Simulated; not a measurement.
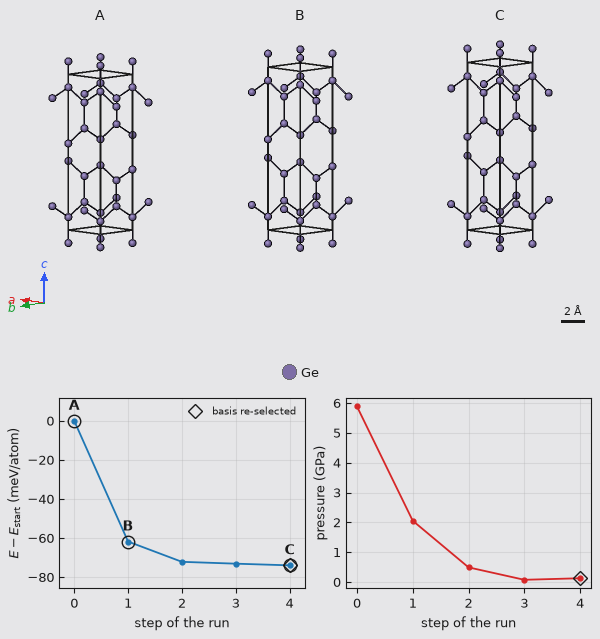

Frames of a relaxation of solid Ge (a generated structure, set up in I4_1/amd) (coarse preliminary run), marked on the history of the run. The picture is a ball-and-stick view of the conventional cell (2 times the calculation's cell), seen from a free direction. Lengths and directions refer to the drawn axes.

Method: DFT PBE, scalar-relativistic, plane waves, PAW. Set-up: plane-wave cutoff 420 eV; k-point mesh 6 × 6 × 6; occupations gaussian; smearing width 0.1 eV; no spin polarisation; cell and atoms relaxed; force threshold 0.04 eV/Å; at most 70 steps.

**Describe the path.**

Over 3 accepted moves (4 points after the start) the energy falls by 73.9 meV per atom. The largest force component goes from 0.45 to 0.0076 eV/Å. Pressure: 5.89 GPa at the start and 0.13 GPa at the end. At 1 point the geometry stayed and the basis and grid were re-selected for the new cell (energy shift of 0.9 meV per atom at most each time). The largest moves relative to the cell, 0.012 Å, are those of Ge atoms. The drawn cell changes as follows: a = b 3.991 → 4.047 Å (+1.4 %), c 13.824 → 14.877 Å (+7.6 %); the volume changes by +10.7 %. Among the contacts that change: Ge–Ge 2.304 → 2.455 Å, Ge–Ge 2.304 → 2.386 Å. Among the angles between lasting bonds that change: Ge–Ge–Ge 120.0° → 116.0°, Ge–Ge–Ge 120.0° → 122.0°. The space group stays I4_1/amd (No. 141). The run took 73 s on 1 thread of Intel(R) Xeon(R) Processor @ 2.50GHz (Skylake/Cascade Lake), on a shared host, peak memory 0.44 GiB. Energy changes below include the shifts from bases selected anew. From step 0 to 1: volume +5.8 %, energy −61.8 meV per atom. From step 1 to 4: volume +4.6 %, energy −12.2 meV per atom.

| step | E − E(0), meV/atom | largest force component, eV/Å | pressure, GPa | volume, Å³/atom | note |
| --- | --- | --- | --- | --- | --- |
| 0 | 0.00 | 0.4482 | 5.89 | 27.519 |  |
| 1 | -61.76 | 0.1277 | 2.06 | 29.116 |  |
| 2 | -72.13 | 0.0670 | 0.49 | 30.141 |  |
| 3 | -73.08 | 0.0084 | 0.08 | 30.453 |  |
| 4 | -73.94 | 0.0076 | 0.13 | 30.453 | same geometry, new basis |
